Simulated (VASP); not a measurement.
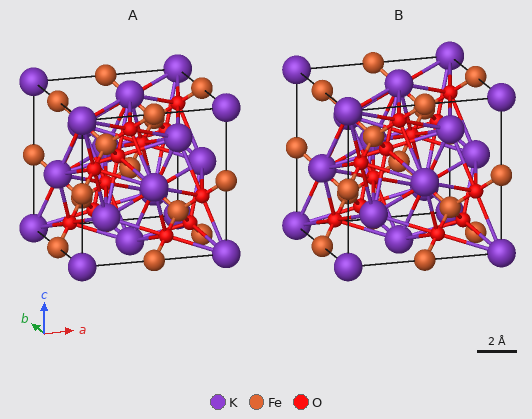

Two geometries of a crystal of KFeO₂ (a generated structure, set up in Fd-3m), drawn at one scale. One is the start of a relaxation, the other its converged end. The picture is a ball-and-stick view of the conventional cell (4 times the calculation's cell), seen slightly off an axis. Lengths and directions refer to the drawn axes.

The calculation used VASP 6.6.1, Kohn-Sham DFT of a periodic cell, PBE, VASP PAW PBE potentials, recommended. Settings: plane-wave cutoff 520 eV; k-point mesh 3 × 3 × 3; occupations gaussian; smearing width 0.15 eV; collinear spin.

> Which geometry has the lower energy?

Structure B is the relaxed one. The run lets cell and atoms move. The energy falls by 1.066 eV per cell of the calculation in 2 geometry steps. All forces vanish by symmetry, so only the cell relaxes. The pressure goes from 16.41 to 0.06 GPa. No atom moves by more than 0.005 Å relative to the cell. Cell: a = b = c 7.930 → 8.440 Å (+6.4 %). Volume +20.6 %. Among the contacts that change: K–K 3.434 → 3.655 Å, K–O 3.288 → 3.499 Å, Fe–O 1.717 → 1.827 Å. The space group stays Fd-3m (No. 227). The volume changes by over a tenth within one run on a fixed set of plane waves, so the end point should be relaxed again from the new cell.

Limits of the set-up: only the magnetic order of this start and cell was tried (total moment 7.4 μB per cell).

The PBE cell relaxation behind this (8 atoms in its input) took 85 s (wall time) on one MPI rank of Intel Xeon Platinum 8488C (Sapphire Rapids). Launch command: `mpirun -np 1 vasp_std > vasp.out`. The host was shared with other jobs, which can slow a run.
